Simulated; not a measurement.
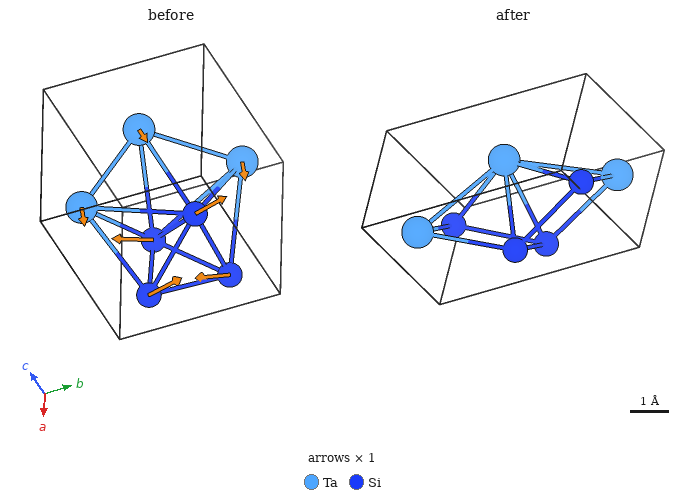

The structure of crystalline TaSi$_{2}$ (built on the cubic Laves (C15)_227 type) (coarse preliminary run) before (left) and after (right) a relaxation, at one scale. The orange arrows give the displacements (the part carried along by the change of the cell is left out), at their true length.

Style: ball-and-stick. Shown: the cell of the calculation, reduced to other axes, from a free direction. Lengths and directions refer to the drawn axes.

Method: DFT PBE, scalar-relativistic, plane waves, PAW.

The input:
```yaml
crystal:
  lattice:
    - [0.0444773891, 3.4605448652, 3.5199153166]
    - [3.4624950704, 0.032288751, 3.5321039547]
    - [3.4628438486, 3.4730822814, 0.0319399729]
  atoms:
    - { symbol: Ta, position: [0.4553711627, 0.536500737, 0.4920625639] }
    - { symbol: Ta, position: [0.7674390836, 0.7562261519, 0.7261948915] }
    - { symbol: Si, position: [0.1155907262, 0.0940381669, 0.1365536564] }
    - { symbol: Si, position: [0.6031356434, 0.1681659818, 0.1281888302] }
    - { symbol: Si, position: [0.1359706612, 0.1163985057, 0.6185547809] }
    - { symbol: Si, position: [0.172492723, 0.5786704568, 0.1484452771] }
basis:
  ecutwfc: 420
kpoints:
  mp_grid: { grid: [6, 6, 6] }
hamiltonian:
  xc: pbe
scf:
  occupations: { method: gaussian, width: 0.1 }
output:
  forces: true
  stress: true
  eigenvalues: true
relax:
  adjacent_minimum: "off"
  f_tol: 0.015
  max_steps: 120
  cell: { stress_tol: 0.15 }
```

Command:
```bash
dft run input.yaml --threads 1 --pin off --max-ram 2560MiB --backend cpu --events-out ev --progress --plain --runs-dir out
```

**Summarise the run.**

The largest move relative to the cell is that of Si4, 1.26 Å roughly along [2 3 2]. By element the largest moves are Si 1.26 Å, Ta 0.54 Å. Cell: a 4.841 → 4.890 Å (+1.0 %), b 4.884 → 6.079 Å (+24.5 %), c 4.905 → 4.890 Å (−0.3 %), α 119.4° → 127.7°, β 90.2° → 58.7°, γ 119.4° → 127.6°. Volume +6.4 %. Some distances before and after: Ta1–Si6 4.909 → 2.721 Å, Si4–Si5 2.550 → 4.655 Å, Si3–Si6 2.586 → 4.655 Å, Ta1–Si3 4.634 → 2.720 Å. New near contacts form: Ta1–Si3 (4.63 → 2.72 Å), Ta1–Si6 (4.91 → 2.72 Å), Ta2–Si4 (another periodic image) (4.40 → 2.72 Å), Ta2–Si5 (4.54 → 2.72 Å). Near contacts open: Si4–Si6 (2.04 → 3.27 Å), Ta1–Si4 (2.76 → 4.22 Å), Ta1–Si5 (2.68 → 4.22 Å), Ta2–Si4 (2.84 → 4.52 Å). The space group (tolerance 0.01 Å) goes from P1 (No. 1) to Fddd (No. 70). Over 27 accepted moves (31 points after the start) the energy falls by 4.869 eV per cell of the calculation. Largest force component: 5.1 eV/Å at the start, 0.008 eV/Å at the end. Pressure: 11.81 GPa at the start and −0.02 GPa at the end. The line search rejected the trial steps at points 22, 27 of the run, counted from 0. The SCF was repeated twice at an unchanged geometry on a basis and grid sized afresh for the cell, which shifted the energy by 34.8 meV per cell of the calculation at most. Cost: 9.4 min on 1 thread of Intel(R) Xeon(R) 6975P-C (Granite Rapids), with other jobs on the host, peak memory 0.54 GiB.
